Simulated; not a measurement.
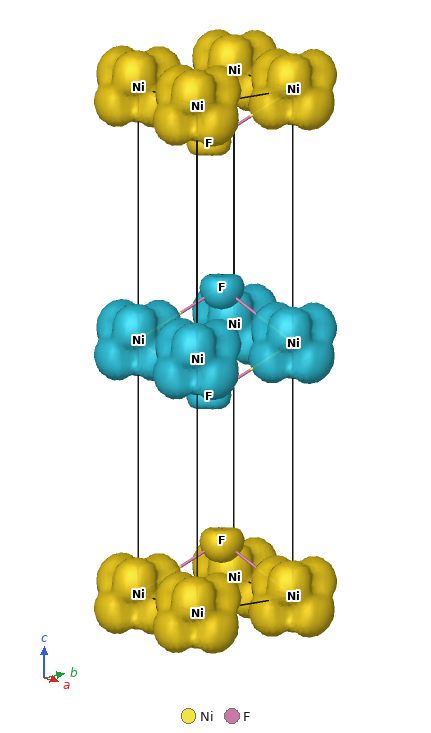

NiF2. Isosurfaces of the magnetisation density (up minus down) at +0.08 (yellow) and −0.08 e/Å³ (cyan), seen slightly off an axis. Sticks mark near contacts.

Space group P-3m1; started from the CdI2 prototype, which need not be the ambient phase; Hubbard U of 6.2 eV on Ni d only; spin-polarised.

All numbers below come from DFT PBE+U, scalar-relativistic, plane waves, PAW.

```
CELL_PARAMETERS angstrom
3.12729 0.00000 0.00000
-1.56364 2.70831 0.00000
0.00000 0.00000 10.23904
ATOMIC_POSITIONS crystal
Ni 0.00000 0.00000 0.00000
F 0.33333 0.66667 0.09611
F 0.66667 0.33333 0.40389
Ni 0.00000 0.00000 0.50000
F 0.33333 0.66667 0.59611
F 0.66667 0.33333 0.90389
```

Q: Describe the spin distribution.

A: The spin density sits on Ni: +1.8 μB and −1.8 μB in one cell of 6 atoms, with smaller moments on other sites: F (±0.08 μB): antiferromagnetic in this solution, which needn't be the ground state, with nearest magnetic neighbours parallel and the sign changing further off. The cell of the calculation (6 atoms) carries 0.0 μB of net spin moment.

Timing: the run behind this (6 atoms in its input, 2 SCF iterations) took 7 s (wall time) on 2 threads of Arm Neoverse V2, with a peak memory of 0.54 GiB. Command: `dft run input.yaml --threads 2 --pin off --max-ram 2662MiB --backend cpu --events-out ev --progress --plain --runs-dir out`. The host was shared with other jobs. The program was a development build.
